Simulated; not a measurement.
NiSi: geometry relaxation (part 3 of 3)

The same run, continued: NiSi (2 atoms in the cell); DFT, PBE, PAW with the program's default frozen-core files, scalar-relativistic, no spin polarisation; cutoff 420 eV, 16×16×14 k-mesh, Fermi–Dirac smearing of 0.08 eV. The structure was built on a prototype by a generator; it need not be a known phase. Its volume is 0.78 times that of the source entry. It belongs to a series of runs on one base structure; here: WC relaxed under pressure, PAW files.

Geometry of the input (Å; fractional positions):
```
2.9033  0.0000  0.0000
-1.4516  2.5143  0.0000
0.0000  0.0000  2.8452
Ni 0.0000  0.0000  0.0000
Si 0.3333  0.6667  0.5000
```

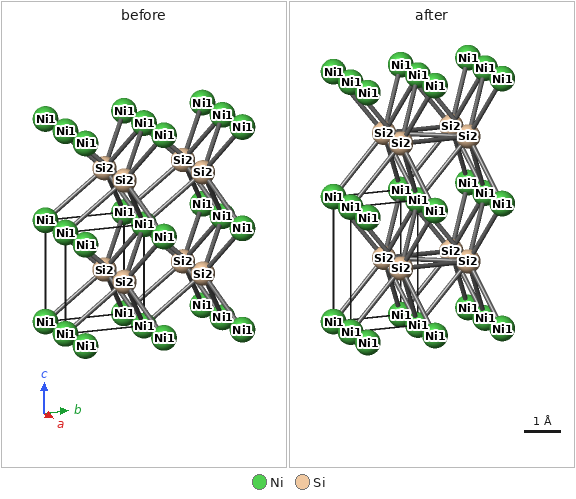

Figure 1. Before (left) and after (right) the relaxation, at one scale (ball-and-stick view of the cell of the calculation, repeated 2 × 2 × 2, seen slightly off an axis). The energy falls by 0.2 meV per atom in 11 geometry steps. All forces vanish by symmetry, so only the cell relaxes. Pressure: 49.25 GPa at the start and 61.01 GPa at the end. The line search rejected the trial step at point 6 (counted from 0) and went back. 1 further SCF at an unchanged geometry re-selected the plane-wave basis for the new cell. The atoms keep their places relative to the cell (all moves are under 0.005 Å). The drawn cell changes as follows: a = b 2.903 → 2.488 Å (−14.3 %), c 2.845 → 3.510 Å (+23.4 %); the volume changes by −9.4 %. Among the contacts that change: Si2–Si2 2.903 → 2.488 Å, Ni1–Si2 2.199 → 2.268 Å. Among the angles that change: Si2–Ni1–Si2 80.6° → 101.4°, Ni1–Si2–Ni1 80.6° → 101.4°, Ni1–Si2–Ni1 82.6° → 66.5°. The space group stays P-6m2 (No. 187). The energy change given includes the shifts at the re-selections in mid-walk, which come without any move. A last SCF at the same geometry on a re-selected plane-wave basis shifts the energy by next to nothing (0.0 meV per atom). (Atoms are counted from 1 in the order of the input.)

```
basis re-selected at this cell: Δ(F+E_penalty+E_count) = -8.485e-5 eV, ΔP = +0.002 GPa vs the last step (what re-selecting the basis moved, of the pressure what is left beyond the Pulay correction that the steps carried, after the strain that the cell walked since its last selection, with what the two solves' SCF thresholds leave and, on support functions, any second-order correction that the steps lacked; it is no measure of the basis error at this ecutwfc). This SCF's stress stands 1.51e-2 GPa from its target on what of the cell is left free (relax.cell.stress_tol is 3.00e-2 GPa) and its largest allowed force component is 1.39e-16 eV/Å (relax.f_tol is 5.00e-3 eV/Å): within both
SCF converged after 6 iterations
Free energy (F): -6475.426809 eV
Harris-Foulkes:  -6475.426809 eV  (|F-HF|=1.82e-12)
Internal energy: -6475.414938 eV  (E = F + TS)
E sigma→0 (E₀):  -6475.420873 eV
Entropy (-TS):   -0.011872 eV (-5.936 meV/atom)
Fermi energy:    20.472209 eV
--- Per-component energies (eV) ---
  E_band       = -217.533811
  E_kinetic    = 339.363550
  E_local      = -4175.253794  (includes V_loc(G=0)·N_el)
  E_nonlocal   = 663.151950
  E_hartree    = 1825.384411
  E_xc         = -146.628364
  E_vxc        = -165.025216  (∫ρ·V_xc dr)
  E_paw        = -2144.237092  (= ΣΔE_a)
  E_vpaw       = -530.539712  (= ΣTr[D̂ρ^β])
  E_aug_tail   = 0.000507  (compensation charges beyond the density's cutoff)
  E_ewald      = -2837.196105
  E_smearing   = -0.011872  (= −TS)
  E_closure    = -0.000000  (closes the sum)
  Σ components = -6475.426809   (vs F -6475.426809, Δ=0.00e0)
--- Forces (eV/Å), atoms counted from 1 ---
  atom   1  Ni    -0.00000000    -0.00000000    -0.00000000
  atom   2  Si     0.00000000     0.00000000     0.00000000
  max |Σ_I F_I| component: 9.25e-17 eV/Å
--- Stress (GPa, compression-positive) ---
       61.005593      -0.000000      -0.000000
       -0.000000      61.005593       0.000000
       -0.000000       0.000000      61.015054
  P = ⅓ Tr σ = 61.0087 GPa (610.087 kbar)
--- Band table (eV; the first three rows and the last of 240) ---
  k-point 0: bands = ["-83.9071", "-44.5916", "-44.1176", "-44.1176", "4.2437", "14.3060", "15.5301", "17.2078", "17.2078", "17.9496", "17.9496", "22.4692", "32.4028", "32.4028", "33.5639"]
  k-point 1: bands = ["-83.9071", "-44.5918", "-44.1176", "-44.1176", "4.2990", "13.9362", "15.6784", "17.2093", "17.2093", "17.9414", "17.9414", "22.7777", "32.4715", "32.4715", "33.5470"]
  k-point 2: bands = ["-83.9071", "-44.5923", "-44.1176", "-44.1176", "4.4622", "13.1454", "15.8884", "17.2137", "17.2137", "17.9186", "17.9186", "23.6177", "32.6721", "32.6721", "33.4999"]
  k-point 239: bands = ["-83.8809", "-44.5662", "-44.2532", "-44.2312", "12.9179", "13.9930", "15.1652", "15.2875", "16.4052", "17.1541", "20.2937", "21.6844", "22.0681", "23.3936", "24.3078"]
--- Relaxed structure (12 steps of the walk, 11 accepted, 2 SCFs on fresh bases) ---
  F+E_penalty+E_count = -6475.42680929 eV   max|allowed force component| = 1.388e-16 eV/Å   (the final SCF, on the basis selected at the relaxed cell)
  cell:  # Å, volume = 18.8073 Å³
    - [2.487528983182638, -2.3077657586324744e-17, -4.852556410331972e-18]
    - [-1.243764491591319, 2.154263292086238, 2.426278205165984e-18]
    - [-4.755505282065329e-18, -2.6289165360959297e-33, 3.5096121413069876]
  atoms:
    - { symbol: Ni, position: [-6.162975822039155e-33, -3.700743415524895e-17, 1.850915908363636e-36] }
    - { symbol: Si, position: [0.33333333333333337, 0.6666666666666667, 0.4999999999999999] }
```

### File v_z.tsv
```
# z_ang	v_es[eV]	v_tot[eV]
# format = dft-planar-average/11
# xc	pbe
# density_cutoff_ev	1680
# datasets	Ni=:simpson_from_first_knot:soft	Si=:simpson_from_first_knot:soft
# lattice	2.487528983	-0.000000000	-0.000000000
# lattice	-1.243764492	2.154263292	0.000000000
# lattice	-0.000000000	-0.000000000	3.509612141
# sites	2
# site	28	0.000000000	-0.000000000	-0.000000000
# site	14	-0.000000000	1.436175528	1.754806071
0.000000	-1.514185e0	-1.644728e1
0.146234	-6.133490e-1	-1.536186e1
0.292468	1.997068e0	-1.227763e1
0.438702	5.855893e0	-7.796824e0
0.584935	1.002392e1	-3.015379e0
0.731169	1.323615e1	6.968766e-1
0.877403	1.439158e1	2.115282e0
1.023637	1.290689e1	7.005442e-1
1.169871	9.433697e0	-2.833957e0
1.316105	5.298198e0	-7.362091e0
1.462338	1.563054e0	-1.161123e1
1.608572	-9.981088e-1	-1.450171e1
1.754806	-1.911477e0	-1.553538e1
1.901040	-9.981088e-1	-1.450171e1
2.047274	1.563054e0	-1.161123e1
2.193508	5.298198e0	-7.362091e0
2.339741	9.433697e0	-2.833957e0
2.485975	1.290689e1	7.005442e-1
2.632209	1.439158e1	2.115282e0
2.778443	1.323615e1	6.968766e-1
2.924677	1.002392e1	-3.015379e0
3.070911	5.855893e0	-7.796824e0
3.217144	1.997068e0	-1.227763e1
3.363378	-6.133490e-1	-1.536186e1
```

### Trajectory as extended XYZ (Å, eV, eV/Å), 14 frames, from step=1 to step=14
```
2
Lattice="2.9033 0.0000 0.0000 -1.4516 2.5143 0.0000 0.0000 0.0000 2.8452" Properties=species:S:1:pos:R:3:forces:R:3 step=1 energy=-6475.42623 pressure_GPa=49.25
Ni    0.0000    0.0000    0.0000    0.0000   0.0000   0.0000
Si    0.0000    1.6762    1.4226    0.0000   0.0000   0.0000
2
Lattice="2.8443 0.0000 0.0000 -1.4221 2.4632 0.0000 0.0000 0.0000 2.8749" Properties=species:S:1:pos:R:3:forces:R:3 step=2 energy=-6475.24307 pressure_GPa=59.28
Ni    0.0000    0.0000    0.0000    0.0000   0.0000   0.0000
Si    0.0000    1.6421    1.4375    0.0000   0.0000   0.0000
2
Lattice="2.7006 0.0000 0.0000 -1.3503 2.3388 0.0000 0.0000 0.0000 3.0007" Properties=species:S:1:pos:R:3:forces:R:3 step=3 energy=-6474.94281 pressure_GPa=78.83
Ni    0.0000    0.0000    0.0000    0.0000   0.0000   0.0000
Si    0.0000    1.5592    1.5004    0.0000   0.0000   0.0000
2
Lattice="2.5837 0.0000 0.0000 -1.2919 2.2376 0.0000 0.0000 0.0000 3.1429" Properties=species:S:1:pos:R:3:forces:R:3 step=4 energy=-6474.84402 pressure_GPa=90.46
Ni    0.0000    0.0000    0.0000    0.0000   0.0000   0.0000
Si    0.0000    1.4917    1.5715    0.0000   0.0000   0.0000
2
Lattice="2.5401 0.0000 0.0000 -1.2700 2.1998 0.0000 0.0000 0.0000 3.2811" Properties=species:S:1:pos:R:3:forces:R:3 step=5 energy=-6475.10349 pressure_GPa=79.06
Ni    0.0000    0.0000    0.0000    0.0000   0.0000   0.0000
Si    0.0000    1.4665    1.6405    0.0000   0.0000   0.0000
2
Lattice="2.5161 0.0000 0.0000 -1.2580 2.1790 0.0000 0.0000 0.0000 3.4233" Properties=species:S:1:pos:R:3:forces:R:3 step=6 energy=-6475.36591 pressure_GPa=62.24
Ni    0.0000    0.0000    0.0000    0.0000   0.0000   0.0000
Si    0.0000    1.4527    1.7117    0.0000   0.0000   0.0000
2
Lattice="2.4603 0.0000 0.0000 -1.2302 2.1307 0.0000 0.0000 0.0000 3.4891" Properties=species:S:1:pos:R:3:forces:R:3 step=7 energy=-6475.16743 pressure_GPa=70.08 accepted=F
Ni    0.0000    0.0000    0.0000    0.0000   0.0000   0.0000
Si    0.0000    1.4205    1.7445    0.0000   0.0000   0.0000
2
Lattice="2.5037 0.0000 0.0000 -1.2518 2.1683 0.0000 0.0000 0.0000 3.4562" Properties=species:S:1:pos:R:3:forces:R:3 step=8 energy=-6475.36706 pressure_GPa=60.88
Ni    0.0000    0.0000    0.0000    0.0000   0.0000   0.0000
Si    0.0000    1.4455    1.7281    0.0000   0.0000   0.0000
2
Lattice="2.5027 0.0000 0.0000 -1.2513 2.1674 0.0000 0.0000 0.0000 3.4574" Properties=species:S:1:pos:R:3:forces:R:3 step=9 energy=-6475.36398 pressure_GPa=61.00
Ni    0.0000    0.0000    0.0000    0.0000   0.0000   0.0000
Si    0.0000    1.4449    1.7287    0.0000   0.0000   0.0000
2
Lattice="2.5027 0.0000 0.0000 -1.2513 2.1674 0.0000 0.0000 0.0000 3.4574" Properties=species:S:1:pos:R:3:forces:R:3 step=10 energy=-6475.40029 pressure_GPa=63.63
Ni    0.0000    0.0000    0.0000    0.0000   0.0000   0.0000
Si    0.0000    1.4449    1.7287    0.0000   0.0000   0.0000
2
Lattice="2.4912 0.0000 0.0000 -1.2456 2.1574 0.0000 0.0000 0.0000 3.4977" Properties=species:S:1:pos:R:3:forces:R:3 step=11 energy=-6475.42312 pressure_GPa=61.51
Ni    0.0000    0.0000    0.0000    0.0000   0.0000   0.0000
Si    0.0000    1.4383    1.7488    0.0000   0.0000   0.0000
2
Lattice="2.4881 0.0000 0.0000 -1.2440 2.1547 0.0000 0.0000 0.0000 3.5087" Properties=species:S:1:pos:R:3:forces:R:3 step=12 energy=-6475.42778 pressure_GPa=60.97
Ni    0.0000    0.0000    0.0000    0.0000   0.0000   0.0000
Si    0.0000    1.4365    1.7543    0.0000   0.0000   0.0000
2
Lattice="2.4875 0.0000 0.0000 -1.2438 2.1543 0.0000 0.0000 0.0000 3.5096" Properties=species:S:1:pos:R:3:forces:R:3 step=13 energy=-6475.42672 pressure_GPa=61.01
Ni    0.0000    0.0000    0.0000    0.0000   0.0000   0.0000
Si    0.0000    1.4362    1.7548    0.0000   0.0000   0.0000
2
Lattice="2.4875 0.0000 0.0000 -1.2438 2.1543 0.0000 0.0000 0.0000 3.5096" Properties=species:S:1:pos:R:3:forces:R:3 step=14 energy=-6475.42681 pressure_GPa=61.01
Ni    0.0000    0.0000    0.0000    0.0000   0.0000   0.0000
Si    0.0000    1.4362    1.7548    0.0000   0.0000   0.0000
```

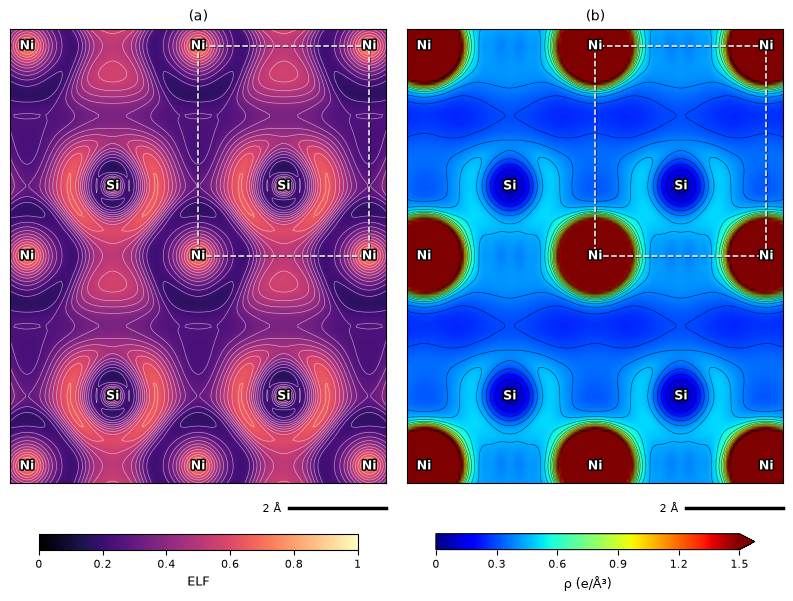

Figure 2. (a) ELF; (b) valence charge density (pseudo) on the (110) plane of the conventional cell. Si–Ni (2.27 Å): ρ is about 0.52 e/Å³ halfway; the ELF is about 0.45 at the midpoint. Away from the nuclei the density in this plane falls to 0.25 e/Å³ at its lowest. The strong features right at Ni lie inside the PAW spheres (semicore, d or f shells) and say nothing about bonding. The plotted fields are those of the smooth pseudo-waves, so they aren't physical inside the PAW spheres.

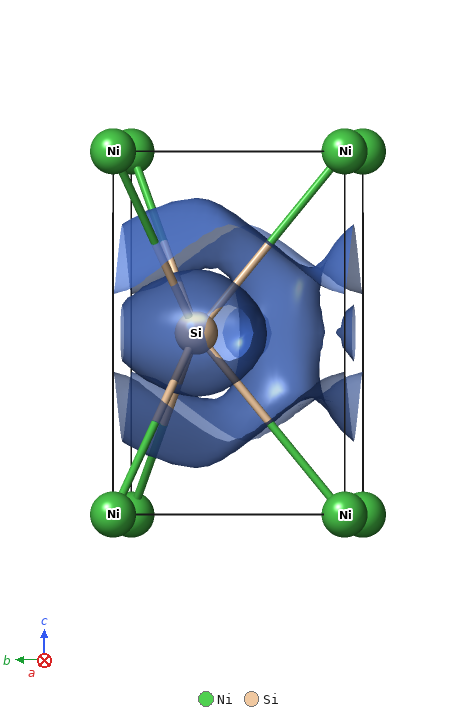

Figure 3. Isosurface of the ELF at 0.45 (blue), seen at an oblique angle. Core shells and regions of very low density are left out. Sticks mark near contacts. The outline is the cell set on symmetry axes. The ELF exceeds this value in sheets that run through the cell in two directions, counted in one cell of 2 atoms. Profiles from the grid: Si–Ni (2.27 Å): the ELF is about 0.45 at the midpoint. Si–Si (2.49 Å): the ELF is about 0.55 at the midpoint.

### Key numbers

- outcome: converged
- space group (tolerance 0.01 Å): P-6m2 (187)
- electrons treated: 22
- free energy: −6475.4268 eV
- Fermi energy: 20.472 eV
- pressure: 61.01 GPa
- final volume: 18.81 Å³
- largest force (length of the vector) at the end: under 0.001 eV/Å
- final cell: a = 2.488 Å, b = 2.488 Å, c = 3.510 Å, α = 90.00°, β = 90.00°, γ = 120.00°
- hardware: 1 thread of Intel Xeon (Granite Rapids), 64 GiB of memory available, shared host
- wall time: 78 s
- peak memory: 0.42 GiB

The run has no spin polarisation, so a magnetic state may lie lower. The cell was relaxed to the target pressure of the input; what is minimised is then the enthalpy E + pV.
